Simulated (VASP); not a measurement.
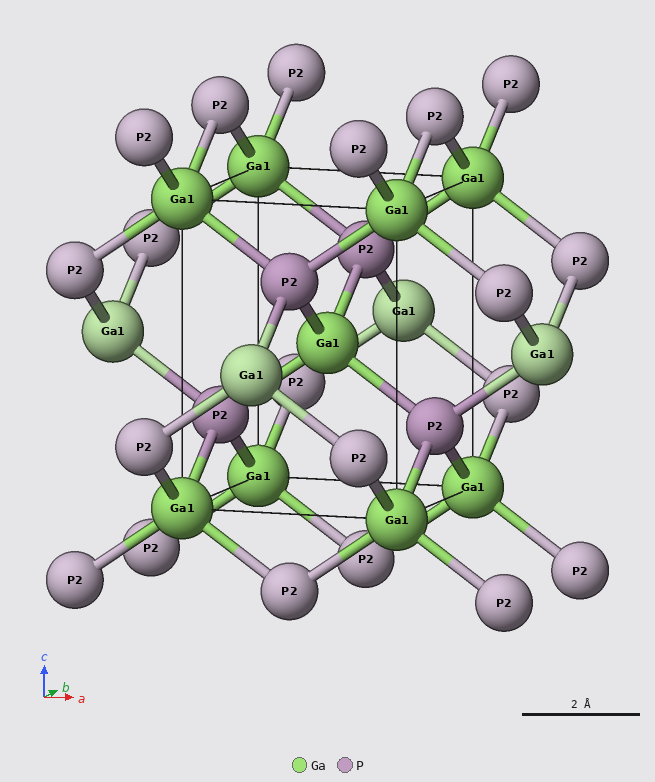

**Figure 1.** The input geometry of run 1 (ball-and-stick view of the cell 2 times as large as that of the calculation, set on its symmetry axes, seen slightly off an axis; neighbours outside the cell are drawn fainter; atoms are numbered from 1 in the order of the input).

## What a change does: single-point calculation on GaP

System: GaP (I-4m2, 2 atoms in the cell).
Method of run 1: DFT, plane waves, PAW, settings varied from a PBE run (VASP 6.6.1).

The structure was built on a prototype by a generator. The geometry comes from this level: r2SCAN (a point of a series of strains). 

## INCAR, run 1
```
ENCUT = 520.000000
SIGMA = 0.020000
EDIFF = 1.00e-07
GGA = PE
PREC = Accurate
IBRION = -1
ISIF = 2
ISMEAR = -1
NBANDS = 16
NELM = 120
NSW = 0
LASPH = .TRUE.
LCHARG = .FALSE.
LWAVE = .FALSE.
LREAL = .FALSE.
IVDW = 10
```

## KPOINTS, run 1
```
KPOINTS created by Atomic Simulation Environment
0
Gamma
8 8 8
0 0 0
```

## POSCAR, run 1
```
Ga P
 1.0000000000000000
     0.0000000000000000    2.7662802841000000    2.6908860909999999
     2.7662802841000000    0.0000000000000000    2.6908860909999999
     2.7662802841000000    2.7662802841000000    0.0000000000000000
 Ga  P
   1   1
Cartesian
  0.0000000000000000  0.0000000000000000  0.0000000000000000
  1.3831401420500000  1.3831401420500000  1.3454430454999999
```

Launched with:
```bash
mpirun -np 1 vasp_std
```

Hardware: 1 CPU thread, shared host.

## OSZICAR and lines of OUTCAR (run 1)
```
N       E                     dE             d eps       ncg     rms          rms(c)
DAV:   1     0.771075343650E+02    0.77108E+02   -0.91724E+03  2016   0.162E+03
DAV:   2    -0.344952787921E+01   -0.80557E+02   -0.76550E+02  2176   0.299E+02
DAV:   3    -0.929008281036E+01   -0.58406E+01   -0.58200E+01  2416   0.635E+01
DAV:   4    -0.938225936209E+01   -0.92177E-01   -0.92156E-01  2360   0.861E+00
DAV:   5    -0.938400406190E+01   -0.17447E-02   -0.17446E-02  2448   0.101E+00    0.417E+00
DAV:   6    -0.914417913524E+01    0.23982E+00   -0.37806E-01  2920   0.103E+01    0.275E+00
DAV:   7    -0.911834924482E+01    0.25830E-01   -0.91846E-02  2552   0.201E+00    0.110E+00
DAV:   8    -0.911864947708E+01   -0.30023E-03   -0.13020E-02  2272   0.137E+00    0.184E-01
DAV:   9    -0.911905046537E+01   -0.40099E-03   -0.13009E-03  2392   0.499E-01    0.808E-02
DAV:  10    -0.911912457947E+01   -0.74114E-04   -0.11173E-04  2952   0.112E-01    0.402E-02
DAV:  11    -0.911919668440E+01   -0.72105E-04   -0.98741E-05  2312   0.813E-02    0.495E-03
DAV:  12    -0.911919635483E+01    0.32957E-06   -0.26934E-06  2296   0.210E-02    0.290E-03
DAV:  13    -0.911919665406E+01   -0.29923E-06   -0.80923E-07  2496   0.741E-03    0.190E-03
DAV:  14    -0.911919668591E+01   -0.31850E-07   -0.25825E-08  1840   0.127E-03
   1 F= -.97003605E+01 E0= -.97003605E+01  d E =-.100656E-11
[... from OUTCAR:]
   NELECT =      18.0000    total number of electrons
 E-fermi :   5.0015
  external pressure =      -30.05 kB  Pullay stress =        0.00 kB
  free  energy   TOTEN  =        -9.7003605295 eV
  energy  without entropy=       -9.7003605295  energy(sigma->0) =       -9.70036053
```

The input of run 2 differs as follows (lines with − go, lines with + come):
```diff
-NELM = 120
-IVDW = 10
+IVDW = 12
+NELM = 52
```

What does this change do to the results?

The total energies belong to different models, so their difference says nothing on which is more stable or more accurate. The pressure goes from −3.00 to −1.61 GPa. The number of SCF iterations is the same.

## OSZICAR and lines of OUTCAR (run 2)
```
N       E                     dE             d eps       ncg     rms          rms(c)
DAV:   1     0.771075343650E+02    0.77108E+02   -0.91724E+03  2016   0.162E+03
DAV:   2    -0.344952787921E+01   -0.80557E+02   -0.76550E+02  2176   0.299E+02
DAV:   3    -0.929008281036E+01   -0.58406E+01   -0.58200E+01  2416   0.635E+01
DAV:   4    -0.938225936209E+01   -0.92177E-01   -0.92156E-01  2360   0.861E+00
DAV:   5    -0.938400406190E+01   -0.17447E-02   -0.17446E-02  2448   0.101E+00    0.417E+00
DAV:   6    -0.914417913524E+01    0.23982E+00   -0.37806E-01  2920   0.103E+01    0.275E+00
DAV:   7    -0.911834924482E+01    0.25830E-01   -0.91846E-02  2552   0.201E+00    0.110E+00
DAV:   8    -0.911864947708E+01   -0.30023E-03   -0.13020E-02  2272   0.137E+00    0.184E-01
DAV:   9    -0.911905046537E+01   -0.40099E-03   -0.13009E-03  2392   0.499E-01    0.808E-02
DAV:  10    -0.911912457947E+01   -0.74114E-04   -0.11173E-04  2952   0.112E-01    0.402E-02
DAV:  11    -0.911919668440E+01   -0.72105E-04   -0.98741E-05  2312   0.813E-02    0.495E-03
DAV:  12    -0.911919635483E+01    0.32957E-06   -0.26934E-06  2296   0.210E-02    0.290E-03
DAV:  13    -0.911919665406E+01   -0.29923E-06   -0.80923E-07  2496   0.741E-03    0.190E-03
DAV:  14    -0.911919668591E+01   -0.31850E-07   -0.25825E-08  1840   0.127E-03
   1 F= -.97404592E+01 E0= -.97404592E+01  d E =-.100656E-11
[... from OUTCAR:]
   NELECT =      18.0000    total number of electrons
 E-fermi :   5.0015
  external pressure =      -16.14 kB  Pullay stress =        0.00 kB
  free  energy   TOTEN  =        -9.7404592330 eV
  energy  without entropy=       -9.7404592330  energy(sigma->0) =       -9.74045923
```

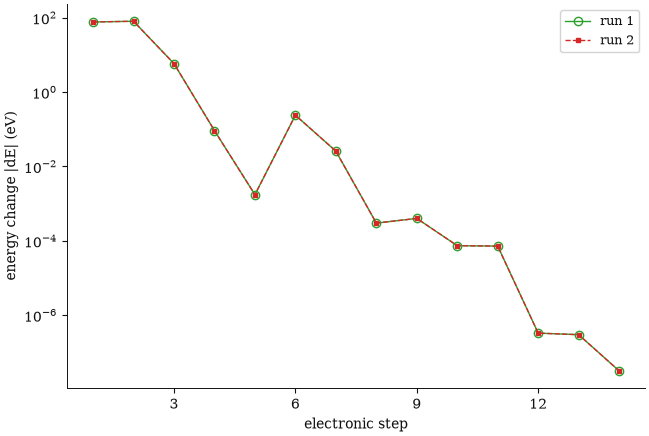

**Figure 2.** Convergence of the two runs: energy change |dE| against the electronic step. Run 1 takes 14 steps in all, and run 2 takes 14.

## The two runs side by side

```tsv
quantity	run 1	run 2
outcome	converged	converged
free energy per atom (eV)	−4.8502	−4.8702
gap on the mesh (eV)	1.41	1.41
pressure (GPa)	−3.00	−1.61
largest force (eV/Å)	0.000	0.000
SCF iterations	14	14
irreducible k-points	59	59
```

Time and hardware: of two timed runs behind this (inputs of 2 atoms), the shorter took 40 s of wall time and the longer 43 s, on one MPI rank of Intel Xeon Platinum 8488C. The machines were shared with other jobs, which can slow a run.
